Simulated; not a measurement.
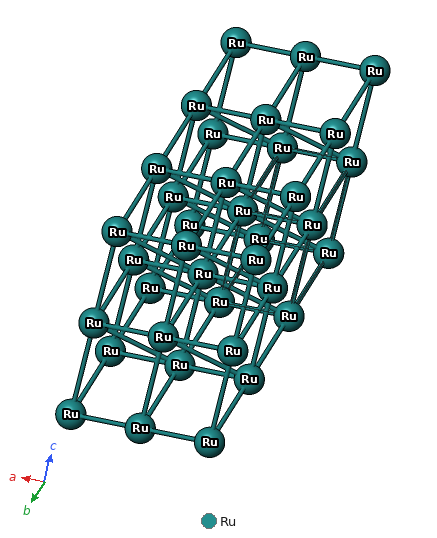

Structure drawing (ball-and-stick), viewed from a general direction. Solid lines give the simulation cell, repeated here 2×3×2 times.

Input file:
```yaml
crystal:
  lattice:
    - [-1.5052606682, 1.5052606682, 1.5052606682]
    - [1.5052606682, -1.5052606682, 1.5052606682]
    - [1.5052606682, 1.5052606682, -1.5052606682]
  atoms:
    - { symbol: Ru, position: [0.0, 0.0, 0.0] }
basis:
  ecutwfc: 600
  ecutrho_ratio: 5
kpoints:
  mp_grid: { grid: [20, 20, 20] }
hamiltonian:
  xc: r2scan
scf:
  occupations: { method: gaussian, width: 0.05 }
output:
  forces: true
  stress: true
  eigenvalues: true
```

The numbers come from DFT r2SCAN, scalar-relativistic, plane waves, PAW, using a 600 eV plane-wave basis, 20×20×20 k-mesh, Gaussian smearing of 0.05 eV, no spin polarisation.

### Metal or not?

No gap: in this calculation bands cross the Fermi level.

### What pressure does the calculation give for this cell?

The computed pressure is 6.7 GPa (compressed: it would expand).

The structure was taken from a structure type filled with this element by a generator (whether the element takes this form wasn't checked). The cell was then set to another volume. It was run through an electronic-structure code as a DFT input.

At this level of theory the cell isn't at rest (compressed, at 7 GPa), so its distances can differ from those at equilibrium, the more so the softer the solid.

The r2SCAN single point behind this needed 8 s of wall time on 2 threads (processor not recorded). The program was a development build.
